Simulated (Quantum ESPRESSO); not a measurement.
**Electronic-structure run, with input and output: MoH4 (part 2 of 2)**

The same run, continued: MoH4 (I-43m, 5 atoms in the cell); Kohn-Sham DFT of a periodic cell, optB88-vdW, SPMS 1.0 PBE, no spin polarisation (Quantum ESPRESSO 7.5); cutoff 952.4 eV, 8×8×8 k-mesh, Gaussian smearing of 0.05 eV. The structure was made by swapping elements on the sites of another compound; it need not be a known phase.

Geometry of the input (Å; fractional positions):
```
-2.5372  2.5372  2.5372
2.5372  -2.5372  2.5372
2.5372  2.5372  -2.5372
H  0.0000  -0.0000  0.7463
H  0.7463  0.0000  0.0000
H  0.0000  0.7463  -0.0000
H  0.2537  0.2537  0.2537
Mo 0.0000  0.0000  0.0000
```

### The program's output, continued
```
     Self-consistent Calculation

     iteration #  1     ecut=    70.00 Ry     beta= 0.50
     Davidson diagonalization with overlap
     ethr =  1.00E-02,  avg # of iterations =  5.5

     total energy              =    -143.16256650 Ry
     estimated scf accuracy    <       0.62355076 Ry

     iteration #  2     ecut=    70.00 Ry     beta= 0.50
     Davidson diagonalization with overlap
     ethr =  3.46E-03,  avg # of iterations =  2.2

     total energy              =    -143.21628998 Ry
     estimated scf accuracy    <       0.07684641 Ry

     iteration #  3     ecut=    70.00 Ry     beta= 0.50
     Davidson diagonalization with overlap
     ethr =  4.27E-04,  avg # of iterations =  2.7

     total energy              =    -143.22146868 Ry
     estimated scf accuracy    <       0.01044542 Ry

     iteration #  4     ecut=    70.00 Ry     beta= 0.50
     Davidson diagonalization with overlap
     ethr =  5.80E-05,  avg # of iterations =  4.2

     total energy              =    -143.22305595 Ry
     estimated scf accuracy    <       0.00020935 Ry

     iteration #  5     ecut=    70.00 Ry     beta= 0.50
     Davidson diagonalization with overlap
     ethr =  1.16E-06,  avg # of iterations =  4.2

     total energy              =    -143.22306468 Ry
     estimated scf accuracy    <       0.00007985 Ry

     iteration #  6     ecut=    70.00 Ry     beta= 0.50
     Davidson diagonalization with overlap
     ethr =  4.44E-07,  avg # of iterations =  2.0

     total energy              =    -143.22307455 Ry
     estimated scf accuracy    <       0.00000051 Ry

     iteration #  7     ecut=    70.00 Ry     beta= 0.50
     Davidson diagonalization with overlap
     ethr =  2.85E-09,  avg # of iterations =  2.7

     total energy              =    -143.22307482 Ry
     estimated scf accuracy    <       0.00000010 Ry

     iteration #  8     ecut=    70.00 Ry     beta= 0.50
     Davidson diagonalization with overlap
     ethr =  5.61E-10,  avg # of iterations =  2.0

     total energy              =    -143.22307483 Ry
     estimated scf accuracy    <          5.5E-09 Ry

     iteration #  9     ecut=    70.00 Ry     beta= 0.50
     Davidson diagonalization with overlap
     ethr =  3.08E-11,  avg # of iterations =  2.0

     End of self-consistent calculation

          k = 0.0000 0.0000 0.0000 (  4321 PWs)   bands (ev):

   -57.6454 -32.8375 -32.8375 -32.8375  -2.5423  -2.5423  -2.5423  -2.4555
     2.6567   2.6567   9.7064   9.7064   9.7064  10.6921  12.5208

          k = 0.1083 0.1083 0.0000 (  4336 PWs)   bands (ev):

   -57.6454 -32.8387 -32.8380 -32.8374  -2.5692  -2.5560  -2.5204  -2.2106
     2.6159   2.6562   8.0301   9.2265   9.5641  11.4740  12.3786

          k = 0.2165 0.2165 0.0000 (  4340 PWs)   bands (ev):

   -57.6453 -32.8417 -32.8393 -32.8374  -2.5887  -2.5731  -2.4134  -1.6516
     2.5236   2.6575   5.9390   8.3076   9.1949  10.9656  12.1531

          k = 0.3248 0.3248 0.0000 (  4378 PWs)   bands (ev):

   -57.6451 -32.8446 -32.8405 -32.8373  -2.6210  -2.5797  -2.2754  -0.9158
     2.4433   2.6622   4.2000   7.5584   8.8288  10.6326  12.0030

          k =-0.4330-0.4330 0.0000 (  4362 PWs)   bands (ev):

   -57.6451 -32.8459 -32.8411 -32.8373  -2.6342  -2.5829  -2.2130  -0.4852
     2.4219   2.6652   3.4152   7.2768   8.6825  10.5327  11.9530

          k = 0.2165 0.1083 0.1083 (  4342 PWs)   bands (ev):

   -57.6453 -32.8408 -32.8385 -32.8378  -2.5807  -2.5263  -2.4949  -1.8260
     2.5513   2.6537   6.5910   8.4181   9.0549  11.5998  12.0438

          k = 0.3248 0.2165 0.1083 (  4357 PWs)   bands (ev):

   -57.6452 -32.8435 -32.8400 -32.8378  -2.6037  -2.5312  -2.3677  -1.1845
     2.4689   2.6433   4.9790   7.3632   8.5999  11.2491  12.4047

          k = 0.4330 0.3248 0.1083 (  4358 PWs)   bands (ev):

   -57.6451 -32.8452 -32.8412 -32.8378  -2.6225  -2.5387  -2.2558  -0.5614
     2.4239   2.6089   3.8212   6.7648   8.3282  11.0398  12.7717

          k = 0.4330 0.2165 0.2165 (  4366 PWs)   bands (ev):

   -57.6451 -32.8445 -32.8413 -32.8384  -2.6184  -2.4513  -2.3342  -0.6334
     2.4284   2.5717   4.3641   6.0573   8.2009  11.4969  12.4055

          k = 0.5413 0.3248 0.2165 (  4366 PWs)   bands (ev):

   -57.6451 -32.8445 -32.8424 -32.8385  -2.6249  -2.4250  -2.3045  -0.3628
     2.4270   2.4928   4.2224   5.4445   8.0710  11.5358  12.7970

          k = 0.2165 0.2165 0.2165 (  4351 PWs)   bands (ev):

   -57.6452 -32.8431 -32.8385 -32.8385  -2.5569  -2.5569  -2.4533  -1.3176
     2.5976   2.5976   5.3212   7.8344   7.8344  12.4682  12.8963

          k = 0.3248 0.3248 0.2165 (  4356 PWs)   bands (ev):

   -57.6451 -32.8444 -32.8403 -32.8385  -2.5869  -2.5367  -2.3612  -0.7358
     2.5436   2.6473   4.3354   6.6062   7.3866  12.3108  13.5792

          k = 0.4330 0.4330 0.2165 (  4344 PWs)   bands (ev):

   -57.6451 -32.8446 -32.8413 -32.8385  -2.5991  -2.5331  -2.3083  -0.4466
     2.5226   2.6691   3.9252   6.1384   7.2228  12.2164  13.7556

          k = 0.0000 0.0000 0.2165 (  4317 PWs)   bands (ev):

   -57.6453 -32.8388 -32.8385 -32.8385  -2.5622  -2.5134  -2.5134  -2.0399
     2.5330   2.6773   7.5914   8.7488   8.7488  11.5758  12.3904

          k = 0.4330 0.3248 0.3248 (  4369 PWs)   bands (ev):

   -57.6451 -32.8437 -32.8415 -32.8394  -2.5844  -2.4736  -2.3839  -0.4435
     2.5935   2.6419   4.4223   5.5130   6.7229  13.0598  13.8397

          k = 0.0000-0.1083 0.3248 (  4364 PWs)   bands (ev):

   -57.6452 -32.8416 -32.8398 -32.8385  -2.5565  -2.5037  -2.4165  -1.5223
     2.4132   2.6446   5.9978   7.8673   8.3097  11.3301  11.9768

          k =-0.0000-0.2165 0.4330 (  4362 PWs)   bands (ev):

   -57.6451 -32.8445 -32.8411 -32.8384  -2.5750  -2.5085  -2.2761  -0.8086
     2.3280   2.5446   4.4355   7.1553   8.1209  11.3830  11.8488

          k = 0.1083-0.1083 0.4330 (  4375 PWs)   bands (ev):

   -57.6451 -32.8435 -32.8412 -32.8392  -2.5503  -2.4282  -2.3450  -0.9419
     2.2882   2.5277   5.0681   6.7062   8.0652  11.1827  11.7526

          k =-0.8660-0.3248-0.3248 (  4364 PWs)   bands (ev):

   -57.6450 -32.8457 -32.8416 -32.8384  -2.5843  -2.5112  -2.2126  -0.3892
     2.3208   2.4182   3.7768   6.8872   8.0537  11.2903  12.2472

          k =-0.7578-0.2165-0.3248 (  4373 PWs)   bands (ev):

   -57.6450 -32.8450 -32.8424 -32.8393  -2.5583  -2.4033  -2.2520  -0.3629
     2.2319   2.3339   4.3059   5.9802   8.0643  11.4319  11.6034

          k =-0.6495-0.2165-0.2165 (  4367 PWs)   bands (ev):

   -57.6450 -32.8441 -32.8441 -32.8396  -2.5576  -2.2952  -2.2952  -0.1581
     2.2109   2.2109   4.8354   4.8354   8.1982  11.4429  11.7762

          k = 0.4330 0.4330 0.4330 (  4372 PWs)   bands (ev):

   -57.6451 -32.8415 -32.8415 -32.8415  -2.4826  -2.4826  -2.4826  -0.4065
     2.6730   2.6730   5.2989   5.2989   5.2989  14.6036  14.6193

          k = 0.0000 0.0000 0.4330 (  4361 PWs)   bands (ev):

   -57.6451 -32.8416 -32.8411 -32.8411  -2.4354  -2.4184  -2.4184  -1.1000
     2.2353   2.5153   5.9139   7.0459   7.0459  10.6527  12.9310

          k =-0.0000-0.1083 0.5413 (  4370 PWs)   bands (ev):

   -57.6450 -32.8442 -32.8424 -32.8411  -2.4373  -2.3769  -2.2779  -0.4681
     2.1083   2.2869   4.9507   6.3781   6.8524  10.6408  12.3007

          k =-0.8660-0.2165-0.2165 (  4350 PWs)   bands (ev):

   -57.6449 -32.8453 -32.8429 -32.8410  -2.4422  -2.3661  -2.2112  -0.0896
     2.0931   2.0985   4.4058   6.1255   6.9177  10.9702  11.5766

          k =-0.7578-0.1083-0.2165 (  4365 PWs)   bands (ev):

   -57.6449 -32.8448 -32.8438 -32.8417  -2.4118  -2.2853  -2.2376   0.0074
     2.0117   2.0573   4.8152   5.4502   6.8575  10.6581  11.2860

          k =-0.0000-0.0000 0.6495 (  4345 PWs)   bands (ev):

   -57.6449 -32.8440 -32.8437 -32.8437  -2.2811  -2.2811  -2.2789   0.0451
     1.9420   2.0267   5.3506   5.7339   5.7339  10.2093  11.1430

          k =-0.8660-0.1083-0.1083 (  4382 PWs)   bands (ev):

   -57.6448 -32.8450 -32.8442 -32.8437  -2.2811  -2.2498  -2.2098   0.3492
     1.8921   1.8923   4.9882   5.4884   5.7741  10.2830  10.5067

          k =-0.8660-0.8660-0.8660 (  4412 PWs)   bands (ev):

   -57.6448 -32.8448 -32.8448 -32.8448  -2.2091  -2.2091  -2.2091   0.5947
     1.8225   1.8225   5.2447   5.2447   5.2447  10.0885  10.0885

     the Fermi energy is     2.4733 ev

!    total energy              =    -143.22307483 Ry
     estimated scf accuracy    <          8.2E-11 Ry
     smearing contrib. (-TS)   =      -0.00063490 Ry
     internal energy E=F+TS    =    -143.22243992 Ry

     The total energy is F=E-TS. E is the sum of the following terms:
     one-electron contribution =    -113.50710445 Ry
     hartree contribution      =      58.10041999 Ry
     xc contribution           =     -24.60350575 Ry
     ewald contribution        =     -63.21224971 Ry

     convergence has been achieved in   9 iterations

     Forces acting on atoms (cartesian axes, Ry/au):

     atom    1 type  1   force =    -0.60571212   -0.60571212    0.60571212
     atom    2 type  1   force =     0.60571212   -0.60571212   -0.60571212
     atom    3 type  1   force =    -0.60571212    0.60571212   -0.60571212
     atom    4 type  1   force =     0.60571212    0.60571212    0.60571212
     atom    5 type  2   force =     0.00000000    0.00000000    0.00000000

     Total force =     2.098248     Total SCF correction =     0.000002

     Computing stress (Cartesian axis) and pressure

          total   stress  (Ry/bohr**3)                   (kbar)     P=      948.03
   0.00644459  -0.00000000  -0.00000000          948.03       -0.00       -0.00
  -0.00000000   0.00644459   0.00000000           -0.00      948.03        0.00
  -0.00000000   0.00000000   0.00644459           -0.00        0.00      948.03

=------------------------------------------------------------------------------=
   JOB DONE.
=------------------------------------------------------------------------------=
```

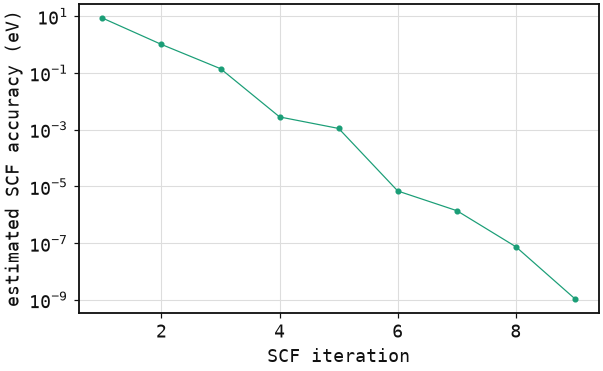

Convergence of the self-consistent field: estimated SCF accuracy against the iteration. The field takes 9 iterations in all.

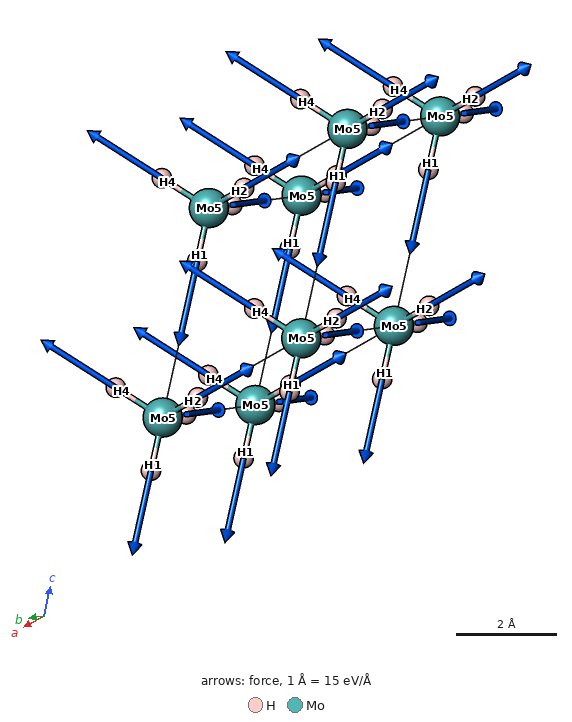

Forces on the atoms as blue arrows (ball-and-stick view of the cell of the calculation, seen at an oblique angle; atoms are numbered from 1 in the order of the input). The largest act on all 4 H atoms (26.97 eV/Å). The geometry is not a stationary point of this energy.

### Summary

| quantity | value |
| --- | --- |
| outcome | converged |
| space group (tolerance 0.01 Å) | I-43m (217) |
| electrons treated | 18 |
| free energy | −1948.6492 eV |
| Fermi energy | 2.473 eV |
| gap on the k-point mesh | none (metallic) |
| pressure | 94.80 GPa |
| largest force (length of the vector) | 26.974 eV/Å |
| wall time | 2.1 min |
| peak memory | 0.15 GiB |

Further notes kept with the run: potentials made for another functional. Points of doubt noted for this run: potentials made for another functional. The cell is under a pressure of 95 GPa at this level, so it is not at its volume of zero pressure.

Hardware: one thread of AMD EPYC 9R45 (Zen 5). The host was shared with other jobs.
